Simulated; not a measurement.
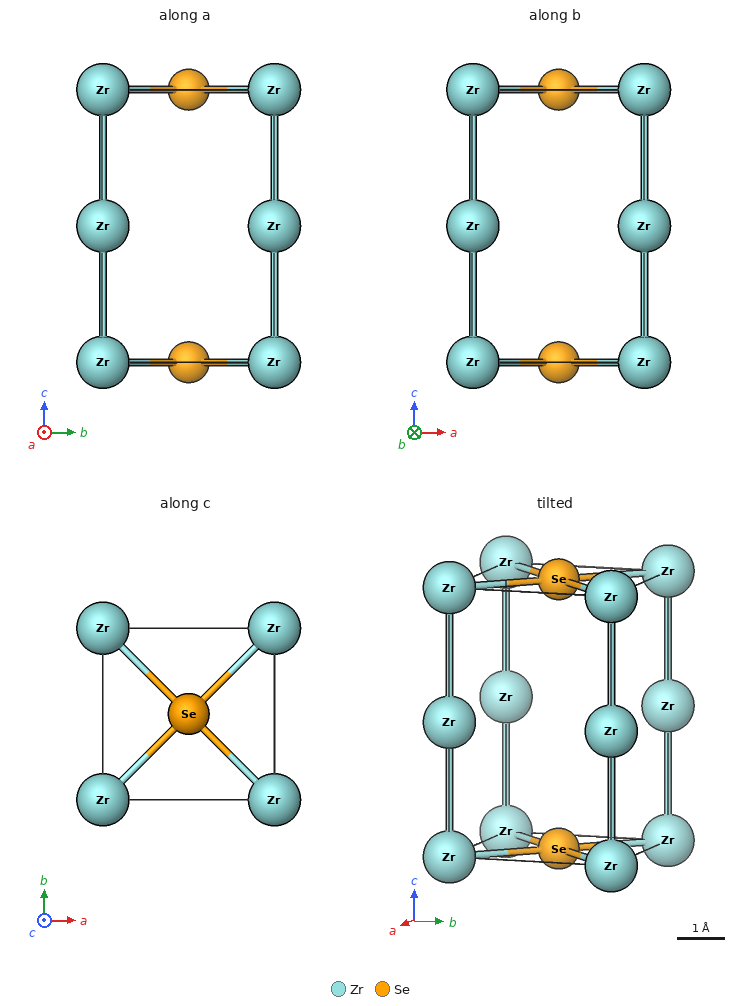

An orthographic ball-and-stick view of the structure, along the a axis, along the b axis, along the c axis and slightly off an axis. One conventional unit cell is outlined, and atoms on its boundary appear in each equivalent place.

Lattice parameters: a = 3.673 Å, b = 3.673 Å, c = 5.838 Å, α = 90.00°, β = 90.00°, γ = 90.00°.

> Convert the drawing into a table of Wyckoff sites.

Space group P4/mmm (No. 123).
```tsv
atom	site	x	y	z
Zr	1a	0.0000	0.0000	0.0000
Zr	1b	0.0000	0.0000	0.5000
Se	1c	0.5000	0.5000	0.0000
```

The initial geometry was a random cell made by a generator, so it need not be a real form of the compound. Earlier steps of the study may have refined or changed the cell and positions. The program was used for an electronic-structure calculation on it.

Time and hardware: the PBE single point behind this (3 atoms in its input) took 6.3 s of wall time on one thread of Intel Xeon 6975P-C (Granite Rapids), with a peak memory of 0.43 GiB. The host was shared, and the program was a development build.
